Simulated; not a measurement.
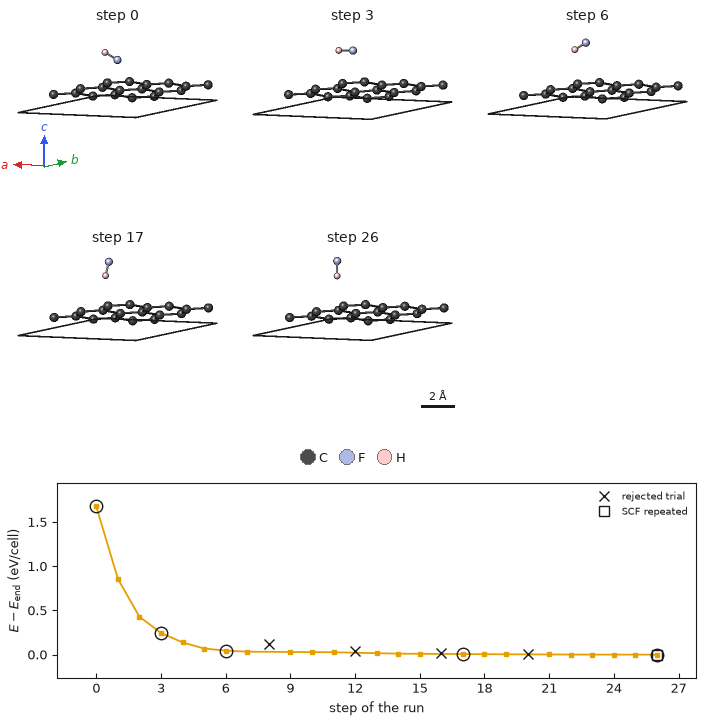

Frames of a relaxation of a slab of composition HC$_{18}$F, marked on the history of the run. The picture is a ball-and-stick view of the cell of the calculation, outlined in the plane, without the vacuum (origin shifted), seen from a free direction.

It is HF on graphene monolayer, set down by a guess. The run was meant to prepare an end point of a later path (dissociation) calculation, from a guessed geometry; whether the relaxed structure still is that end point isn't judged here.

These are results of DFT PBE-D3(BJ), scalar-relativistic, plane waves, PAW, not measurements.

Input
```yaml
crystal:
  lattice:
    - [7.398, 0.0, 0.0]
    - [-3.699, 6.406856, 0.0]
    - [0.0, 0.0, 13.0]
  atoms:
    - { symbol: C, position: [0.0, 0.0, 0.0769231] }
    - { symbol: C, position: [0.2222222, 0.1111111, 0.0769231] }
    - { symbol: C, position: [0.0, 0.3333333, 0.0769231] }
    - { symbol: C, position: [0.2222222, 0.4444444, 0.0769231] }
    - { symbol: C, position: [0.0, 0.6666667, 0.0769231] }
    - { symbol: C, position: [0.2222222, 0.7777778, 0.0769231] }
    - { symbol: C, position: [0.3333333, 0.0, 0.0769231] }
    - { symbol: C, position: [0.5555556, 0.1111111, 0.0769231] }
    - { symbol: C, position: [0.3333333, 0.3333333, 0.0769231] }
    - { symbol: C, position: [0.5555556, 0.4444444, 0.0769231] }
    - { symbol: C, position: [0.3333333, 0.6666667, 0.0769231] }
    - { symbol: C, position: [0.5555556, 0.7777778, 0.0769231] }
    - { symbol: C, position: [0.6666667, 0.0, 0.0769231] }
    - { symbol: C, position: [0.8888889, 0.1111111, 0.0769231] }
    - { symbol: C, position: [0.6666667, 0.3333333, 0.0769231] }
    - { symbol: C, position: [0.8888889, 0.4444444, 0.0769231] }
    - { symbol: C, position: [0.6666667, 0.6666667, 0.0769231] }
    - { symbol: C, position: [0.8888889, 0.7777778, 0.0769231] }
    - { symbol: F, position: [0.6790924, -0.0103138, 0.2238462] }
    - { symbol: H, position: [0.8062834, 0.0206026, 0.2546154] }
basis:
  ecutwfc: 420.0
kpoints:
  mp_grid: { grid: [2, 2, 1] }
hamiltonian:
  xc: pbe
  dispersion: d3bj
scf:
  occupations: { method: gaussian, width: 0.02 }
  lower_state_search: "off"
relax:
  f_tol: 0.03
  max_steps: 60
  adjacent_minimum: "off"
output:
  write_density: true
  write_potential: true
  elf: true
  volumetric_format: npy
```

Launched with:
```bash
dft run input.yaml --threads 1 --pin off --max-ram 3072MiB --backend cpu --events-out ev --progress --plain --runs-dir out
```

### What happens along the run?

The atom that moves furthest relative to the structure's centre is F19 (1.67 Å at 46° to the normal (+c side)). Largest moves by element: F 1.67 Å, H 0.47 Å, C 0.11 Å. The cell doesn't change. Near-neighbour distances that change, for instance: C10–C17 1.424 → 1.436 Å, C10–C15 1.424 → 1.414 Å. Over 21 accepted moves (26 points after the start) the energy falls by 1.677 eV per cell of the calculation. Largest force component: 4.8 eV/Å at the start, 0.014 eV/Å at the end. The line search rejected the trial steps at points 8, 12, 16, 20 of the run, counted from 0. 1 step only repeated the SCF at the same geometry. The run took 4.1 min on 1 thread of Arm Neoverse V1, on a shared host, peak memory 0.71 GiB. From step 0 to 3: F19 moves most (0.59 Å), energy −1.432 eV per cell of the calculation. From step 3 to 6: F19 moves most (0.51 Å), energy −0.200 eV per cell of the calculation. From step 6 to 17: F19 moves most (0.54 Å), energy −39.0 meV per cell of the calculation. From step 17 to 26: F19 moves most (0.49 Å), energy −6.1 meV per cell of the calculation.

Limits of the set-up: the periodic images lie only 7.4 Å apart, so the values are limited by the cell's size.
